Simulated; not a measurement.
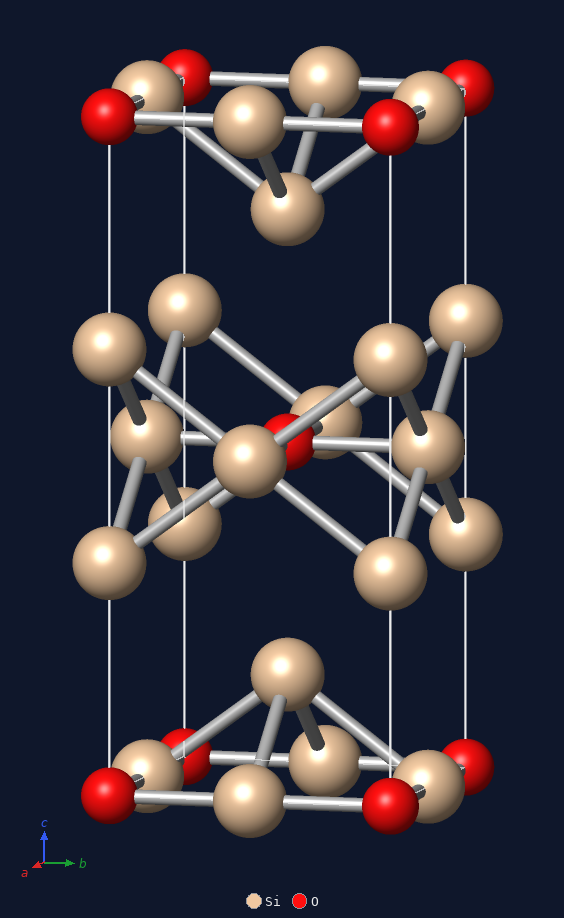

Crystal structure, ball-and-stick style, seen slightly off an axis. The frame is the conventional unit cell; atoms at its boundary are shown with their periodic copies. Cell: a = 4.00 Å, b = 4.00 Å, c = 9.43 Å, α = 90.00°, β = 90.00°, γ = 90.00°.

The structure comes from a structure type filled with these elements by a generator (whether the compound takes this form wasn't checked). Earlier steps of the study, as a rule a relaxation of our own, may have changed the cell and positions, so they can lie some per cent off the listed ones. A calculation with the program used it as input.

Question: Summary of the structure:

Answer: The structure is one of Si4O. Symmetry: I4/mmm (No. 139), body-centred tetragonal lattice. The cell has 10 atoms, namely 8 Si, 2 O. The coordination, counted out to bonding distance, is Si 4 to 6 (mean 5.0) and O 4.

All computed values are from DFT PBE, scalar-relativistic, plane waves, PAW. Settings: plane waves up to 420 eV, k-points about 0.16 Å⁻¹ apart, Gaussian smearing of 0.1 eV, no spin polarisation.

Question: What is the electronic character?

Answer: No gap: in this calculation bands cross the Fermi level.

Question: What charge does Bader's analysis assign to each element?

Answer: Si +0.05 to +0.76 e; O -1.62 e.

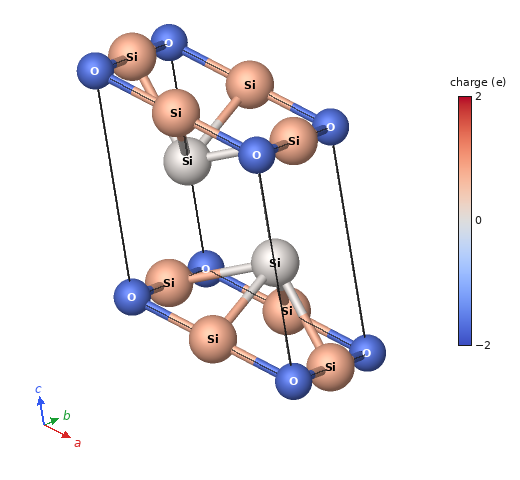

The atoms coloured by those charges. The run's cell of 5 atoms is drawn in a reduced setting, so axes and origin can differ from the first picture.

Question: Is the structure in equilibrium?

Answer: Yes. All forces vanish to within 0.01 eV/Å. The pressure is 0.0 GPa, close to zero.

Run time: the PBE single point behind this (5 atoms in its input) took 4.4 min on one thread of Intel Xeon at 2.5 GHz (Skylake/Cascade Lake), with a peak memory of 0.74 GiB. The command was `dft run input.yaml --threads 1 --pin off --max-ram 2560MiB --backend cpu --events-out ev --progress --plain --runs-dir out`. The host was shared, and the program was a development build.
